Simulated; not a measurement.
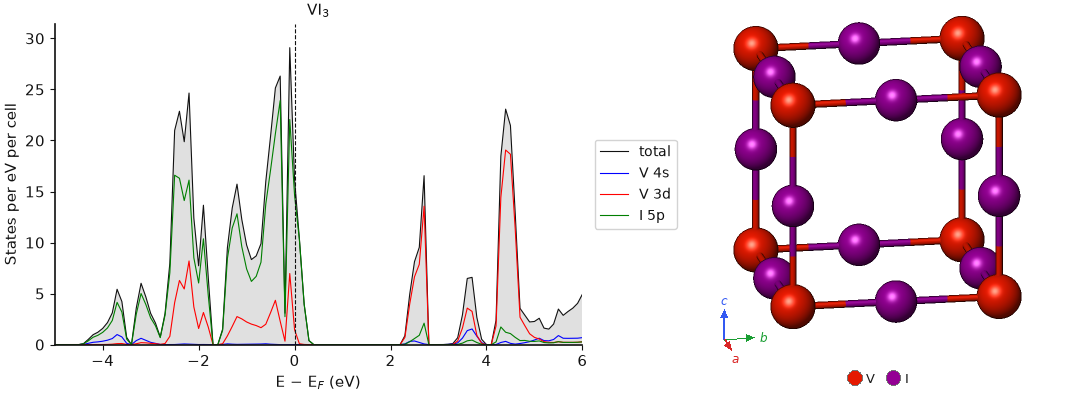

Density of states, beside the structure. Energies are counted from the Fermi level. The partial curves are projected on Löwdin-orthogonalised atomic shells.

Calculation on VI₃, space group Pm-3m (No. 221), 8 atoms in the cell, ReO3 type; a = 8.11 Å, b = 8.11 Å, c = 11.47 Å, α = 45.00°, β = 45.00°, γ = 60.00°.

Computed with an electronic-structure code: DFT PBE+U, scalar-relativistic, plane waves, PAW, Ueff = 3 eV on V d, spin-polarised, 6×6×3 k mesh.

Question: Metal or insulator, and how many states lie at the Fermi level?

Answer: It is a metal. The density of states at the Fermi level isn't well fixed here: it changes fast, and within 0.3 eV it runs from 0.39 to 29 per eV and cell.

Question: Where is the centre of the V 3d band?

Answer: Over the range shown, the centre of the V 3d weight lies 1.9 eV above the Fermi level, and about 35 % of the shell is filled.

The structure was built from a prototype or by substitution, so it need not be a known phase.

Timing: the PBE+U single point behind this (8 atoms in its input) needed 21 s of wall time on 2 threads of Arm Neoverse V2, with a peak memory of 1.2 GiB. The host was shared with other jobs. The program was a development build.
